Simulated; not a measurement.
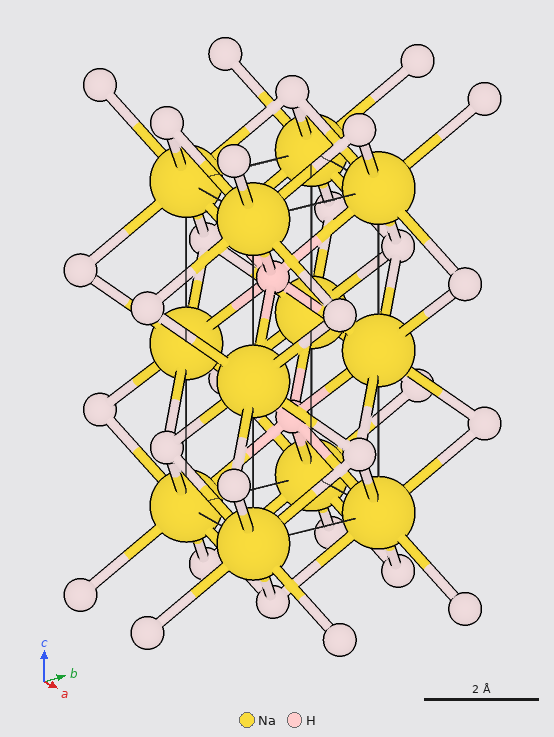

We look at a ball-and-stick model of the crystal slightly off an axis. The conventional unit cell is drawn as a box. Periodic images bonded to atoms of the box are shown as well, in fainter colours.

NaH, nickel arsenide (NiAs) type, space group P6_3/mmc (No. 194), a = 3.439 Å, b = 3.439 Å, c = 5.845 Å, α = 90.00°, β = 90.00°, γ = 120.00°. Origin of the cell: a structure type filled with these elements by a generator (whether the compound takes this form wasn't checked). The cell was then strained or its atoms displaced on purpose. It was run through an electronic-structure code as a DFT input.

This one geometry was computed with an electronic-structure code (DFT, plane waves, PAW) at three levels of theory: r2SCAN, PBE and HSE06. It was relaxed with r2SCAN and then strained.

> How does the band gap change with the level of theory?

PBE: a gap of 3.49 eV, indirect; r2SCAN: a gap of 4.08 eV, indirect; HSE06: a gap of 4.52 eV, indirect.

> Collect the results in a table.

| level | cutoff (eV) | k-mesh of the run's cell | gap (eV) | pressure (GPa) |
| --- | --- | --- | --- | --- |
| r2SCAN | 500 | 12×12×4 | 4.08 | -1.5 |
| PBE | 420 | 12×12×4 | 3.49 | -0.9 |
| HSE06 | 420 | 6×6×4 | 4.52 | -1.3 |

Gaps are taken on the k-mesh, the band path or extra points of each run.

Wall times with 4 atoms in the input: PBE single point, 1.5 s; r2SCAN single point, 4.2 s; HSE06 single point, 40 s. They ran on 4 threads of Arm Neoverse N1. Launch command: `dft run input.yaml --threads 4 --pin off --max-ram 3686MiB --backend cpu --events-out ev --progress --plain --runs-dir out`. The times give a sense of scale, and aren't a controlled comparison. The hosts were shared, and the program was a development build.
